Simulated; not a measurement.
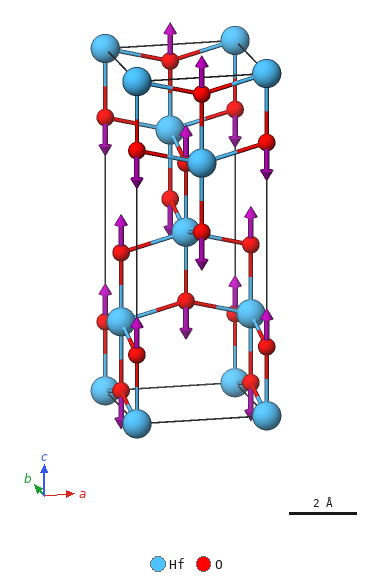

One vibrational mode of solid HfO2 (a generated structure) at the zone centre. Displacements are drawn as purple arrows; their common scale and sign are arbitrary. A ball-and-stick model of the conventional cell (2 times the calculation's cell), seen slightly off an axis. Lengths and directions refer to the drawn axes.

All numbers below come from an electronic-structure code, DFT PBE, scalar-relativistic, plane waves, PAW.

Input
```yaml
crystal:
  lattice:
    - [-2.0093272361, 2.0093272361, 5.3234698388]
    - [2.0093272361, -2.0093272361, 5.3234698388]
    - [2.0093272361, 2.0093272361, -5.3234698388]
  atoms:
    - { symbol: Hf, position: [0.0, 0.0, 0.0] }
    - { symbol: Hf, position: [0.75, 0.25, 0.5] }
    - { symbol: O, position: [0.7983060598, 0.7983060598, 0.0] }
    - { symbol: O, position: [0.9516939402, 0.4516939402, 0.5] }
    - { symbol: O, position: [0.5483060598, 0.0483060598, 0.5] }
    - { symbol: O, position: [0.2016939402, 0.2016939402, 0.0] }
basis:
  ecutwfc: 420
kpoints:
  mp_grid: { grid: [8, 8, 8] }
hamiltonian:
  xc: pbe
scf:
  occupations: { method: fixed }
output:
  eigenvalues: true
phonons:
  method: dfpt
  dielectric: true
  rigid_motions: translations
  eigenvectors: true
```

Launched with:
```bash
dft run input.yaml --threads 4 --pin off --max-ram 8192MiB --backend cpu --events-out ev --progress --plain --runs-dir out
```

Frequencies are those without the non-analytic (LO–TO) term.

Describe the mode and give its frequency.

This is the A₁g mode at 509 cm⁻¹, optical level 8 of 10, counted from below, Raman-active by symmetry. The Hf atoms stay at rest; all motion is along c; atoms of one kind move against one another, with no net shift of their sublattice; it stretches the Hf–O bonds (2.15 Å).

The PBE phonon run behind this took 9.5 min (wall time) on 4 threads of Arm Neoverse V1, with a peak memory of 4 GiB. The host was shared with other jobs. The program was a development build.
